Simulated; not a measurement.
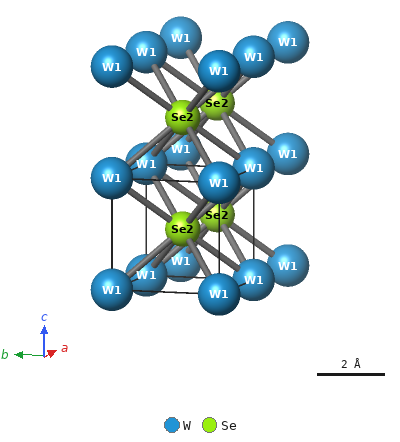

The structure (ball-and-stick view of the cell of the calculation, repeated 2 × 1 × 2, seen at an oblique angle; atoms are numbered from 1 in the order of the input). An atom can appear more than once, as a periodic image.

Single-point calculation of WSe

- system: WSe (Pm-3m, 2 atoms in the cell)
- method: DFT PBEsol, scalar-relativistic, plane waves, PAW, no spin polarisation

The structure was built on a prototype by a generator; it need not be a known phase. It belongs to a series of runs on one base structure; here: volume nm: 1.3 V/V0. Figures and captions count atoms from 1; the log counts them from 0 in places.

**The input**
```yaml
crystal:
  lattice:
    - [3.3965694578, 0.0, 0.0]
    - [0.0, 3.3965694578, 0.0]
    - [0.0, 0.0, 3.3965694578]
  atoms:
    - { symbol: W, position: [0.0, 0.0, 0.0] }
    - { symbol: Se, position: [0.5, 0.5, 0.5] }
basis:
  ecutwfc: 420
kpoints:
  mp_grid: { grid: [14, 14, 14] }
hamiltonian:
  xc: pbesol
scf:
  occupations: { method: gaussian, width: 0.1 }
  lower_state_search: "off"
output:
  forces: true
  stress: true
  eigenvalues: true
  write_density: true
  write_potential: true
  elf: true
  volumetric_format: npy
```

Run on 1 thread of Intel Xeon @ 2.50GHz (Skylake/Cascade Lake), 189 GiB of memory available, shared host.

Launched with:
```bash
dft run input.yaml --threads 1 --pin off --max-ram 2560MiB --backend cpu --events-out ev --progress --plain --runs-dir out
```

**The program's output**
```
Engine: dft, x86_64-unknown-linux-gnu
Pseudopotentials: kind: paw
Pseudopotential: W, paw, valence charge 14, recommended cutoff 420 eV (normal), W.paw
Pseudopotential: Se, paw, valence charge 16, recommended cutoff 420 eV (normal), Se.paw
Functional definition: PBEsol
  exchange = pbesol_x
  correlation = pbesol_c
Crystal: 2 atoms, lattice volume = 39.185 Å³
Basis set: ecut = 420 eV, 751 PW (Γ), exchange–correlation on 48×48×48 points (8 copies of the dense FFT grid, shifted against one another)
Bands: 19, of which v1, the nominal top of the filled ones, is band 15 counted from 1 (14 counted from 0)
Symmetry: 48 space group operations
Space group: Pm-3m (ITA 221), of the structure as read, at distance tolerance 3.4e-5 Å
k-points: 120 of 2744
Non-local potential: W, projectors of the file, l = 0: 3, l = 1: 2, l = 2: 2, l = 3: 1
Non-local potential: Se, projectors of the file, l = 0: 2, l = 1: 2, l = 2: 3, l = 3: 1
PAW form: soft (Blöchl's): semilocal exchange-correlation on the pseudo side does not see the compensation charge
PAW frozen core: W, regenerated for the run's functional, and the local potential with it (the file was generated under x = pbe(κ = 0.804, μ = 0.2195149727645171), c = pbe(β = 0.06672455060314922))
PAW frozen core: Se, regenerated for the run's functional, and the local potential with it (the file was generated under x = pbe(κ = 0.804, μ = 0.2195149727645171), c = pbe(β = 0.06672455060314922))
PAW one-centre angular grid: W, 590 points (default); XC on 64 Gauss nodes
PAW one-centre angular grid: Se, 590 points (default); XC on 64 Gauss nodes
Initial density: superposition of atomic densities (neutral atoms: chi_scale 0, normalization atom), corrected by the library's trained network
Initial wavefunctions: pseudopotential atomic-orbital guess
Functional: x = pbesol(κ = 0.804, μ = 0.12345679012345678), c = pbesol(β = 0.046)
SCF iter   1: F=—  HF=-15678.857238 eV  |F-HF|=—  |Δ(HF+E_count)|=         —  Δρ=4.50e-3  dr2=9.90e-3  ethr=1.77e-3  ⟨swp⟩=5.3  Hψ=9638  notcnv=0
preconditioner: auto → none  [metal: Δε(μ)=0.007 eV  Ē_g=7.035 eV  σ=0.100 eV  W_gap=0.04  n_scr=6 (ndim 8)  ℏωp=20.5 eV  f_vac=0.000  D(μ)=2.11/eV (n_scr^D=18)  sad-step TF]
SCF iter   2: F=—  HF=-15678.856432 eV  |F-HF|=—  |Δ(HF+E_count)|=   8.06e-4  Δρ=2.92e-3  dr2=4.72e-3  ethr=3.30e-5  ⟨swp⟩=2.4  Hψ=4730  notcnv=0
SCF iter   3: F=—  HF=-15678.855723 eV  |F-HF|=—  |Δ(HF+E_count)|=   7.10e-4  Δρ=5.46e-4  dr2=1.65e-4  ethr=1.57e-5  ⟨swp⟩=1.9  Hψ=2504  notcnv=0
SCF iter   4: F=—  HF=-15678.855680 eV  |F-HF|=—  |Δ(HF+E_count)|=   4.25e-5  Δρ=1.14e-4  dr2=2.67e-6  ethr=5.51e-7  ⟨swp⟩=2.0  Hψ=3721  notcnv=0
SCF iter   5: F=—  HF=-15678.855667 eV  |F-HF|=—  |Δ(HF+E_count)|=   1.29e-5  Δρ=1.15e-5  dr2=6.81e-8  ethr=8.89e-9  ⟨swp⟩=2.1  Hψ=2876  notcnv=0
SCF iter   6: F=-15678.855667 eV  HF=-15678.855667 eV  |F-HF|=3.86e-10  |Δ(HF+E_count)|=   1.94e-8  Δρ=1.57e-6  dr2=4.46e-10  ethr=2.27e-10  ⟨swp⟩=5.6  Hψ=13509  notcnv=0
SCF 1 converged in 6 iterations: F = -15678.855667 eV  dr2 = 4.46e-10
  greatest PAW one-centre occupation: 1.000 electrons in one spin orbital (limit 2), on the Se atom at site 1 (counted from 0), in its partial waves of l = 2
```

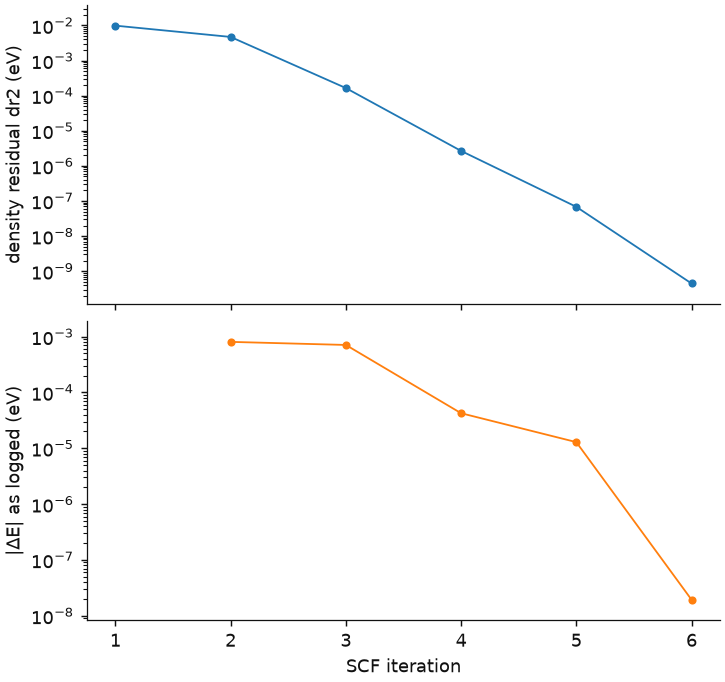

Convergence of the self-consistent field: density residual dr2 and size of the energy change against the SCF iteration. The residual falls at every step.

```
SCF converged after 6 iterations
Free energy (F): -15678.855667 eV
Harris-Foulkes:  -15678.855667 eV  (|F-HF|=3.86e-10)
Internal energy: -15678.845021 eV  (E = F + TS)
E sigma→0 (E₀):  -15678.850344 eV
Entropy (-TS):   -0.010646 eV (-5.323 meV/atom)
Fermi energy:    15.141931 eV
--- Per-component energies (eV) ---
  E_band       = -477.200811
  E_kinetic    = 559.262764
  E_local      = -2801.470105  (includes V_loc(G=0)·N_el)
  E_nonlocal   = -585.235487
  E_hartree    = 1297.189204
  E_xc         = -363.512934
  E_vxc        = -330.333041  (∫ρ·V_xc dr)
  E_paw        = -10306.286579  (= ΣΔE_a)
  E_vpaw       = 86.198195  (= ΣTr[D̂ρ^β])
  E_aug_tail   = -0.000678  (compensation charges beyond the density's cutoff)
  E_ewald      = -3480.021450
  E_core_change = 1.230243  (= ΣΔE_core)
  E_smearing   = -0.010646  (= −TS)
  E_closure    = 0.000000  (closes the sum)
  Σ components = -15678.855667   (vs F -15678.855667, Δ=0.00e0)
--- Forces (eV/Å), atoms counted from 1 ---
  atom   1  W     -0.00000000    -0.00000000     0.00000000
  atom   2  Se    -0.00000000     0.00000000    -0.00000000
  max |Σ_I F_I| component: 1.36e-30 eV/Å
--- Stress (GPa, compression-positive) ---
      -31.435070       0.000000       0.000000
       -0.000000     -31.435070      -0.000000
        0.000000      -0.000000     -31.435070
  P = ⅓ Tr σ = -31.4351 GPa (-314.351 kbar)
--- Band table (eV; the first three rows and the last of 120) ---
  k-point 0: bands = ["-59.3660", "-33.8706", "-33.8706", "-33.8670", "-33.8670", "-33.8670", "-23.4823", "-23.4823", "-23.4823", "-0.2609", "12.4076", "12.4076", "13.1079", "13.1079", "13.1079", "14.7709", "15.8647", "15.8647", "15.8647"]
  k-point 1: bands = ["-59.3659", "-33.8706", "-33.8705", "-33.8670", "-33.8670", "-33.8670", "-23.4874", "-23.4818", "-23.4818", "-0.2128", "11.8668", "12.4377", "13.0228", "13.0228", "13.1560", "15.3557", "15.8768", "15.9852", "15.9852"]
  k-point 2: bands = ["-59.3655", "-33.8706", "-33.8701", "-33.8672", "-33.8672", "-33.8670", "-23.5017", "-23.4806", "-23.4806", "-0.0729", "10.8025", "12.5243", "12.8103", "12.8103", "13.4744", "15.9109", "16.3063", "16.3063", "16.3610"]
  k-point 119: bands = ["-59.3573", "-33.8685", "-33.8685", "-33.8685", "-33.8666", "-33.8666", "-23.5596", "-23.5596", "-23.5596", "2.4150", "8.8677", "8.8677", "8.8677", "17.2699", "17.2699", "17.2699", "17.3161", "17.3161", "18.8858"]
```

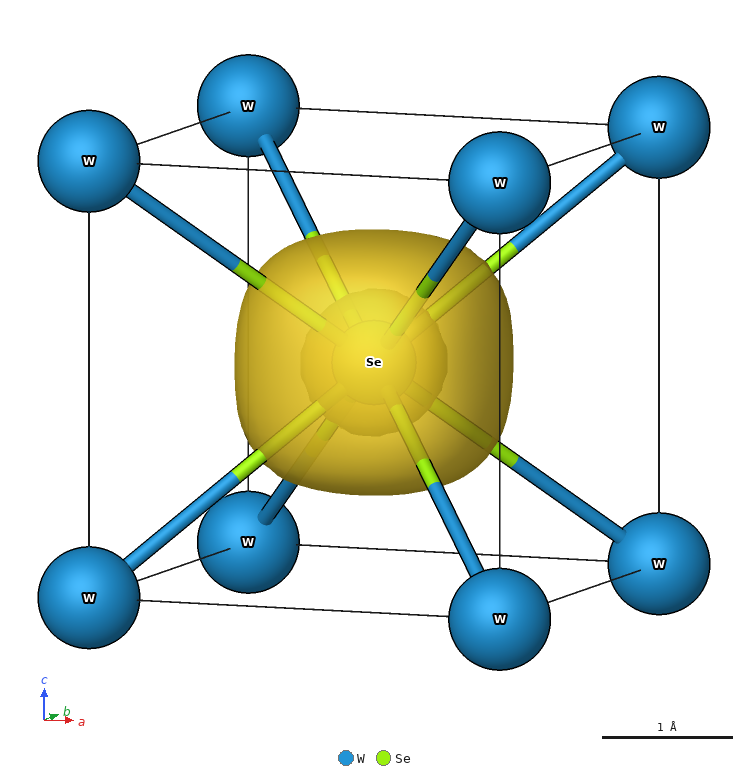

Isosurface of the ELF at 0.65 (yellow), seen slightly off an axis. Core shells and regions of very low density are left out. Sticks mark near contacts. The outline is the cell set on symmetry axes. Along the contacts the grid gives the following. W–Se (2.94 Å): the ELF is about 0.35 at the midpoint. The plotted fields are those of the smooth pseudo-waves, so they aren't physical inside the PAW spheres.

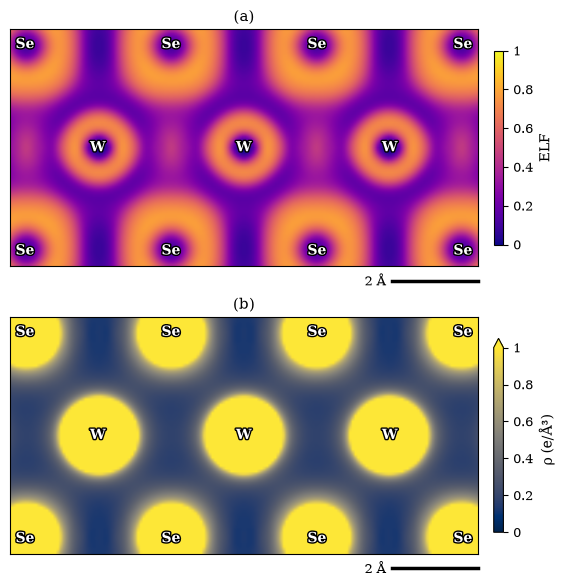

(a) ELF; (b) valence pseudo-density on the (101̄) plane of the conventional cell. Atoms in the plane: W and Se. W–Se (2.94 Å): ρ at the midpoint is about 0.26 e/Å³; the ELF is about 0.35 at the midpoint. Away from the nuclei the density in this plane falls to 0.12 e/Å³ at its lowest. The strong features right at W lie inside the PAW spheres (semicore, d or f shells) and say nothing about bonding.

**Key numbers**

- outcome: converged
- space group (tolerance 0.01 Å): Pm-3m (221)
- electrons treated: 30
- free energy: −15678.8557 eV
- Fermi energy: 15.142 eV
- gap on the k-point mesh: none (metallic)
- pressure: −31.44 GPa
- largest force (length of the vector): under 0.001 eV/Å
- wall time: 11 s
- peak memory: 0.39 GiB

**Remarks**

Spin–orbit coupling is left out, which matters for W. The cell is under a tension of 31 GPa at this level, so it is not at its volume of zero pressure.
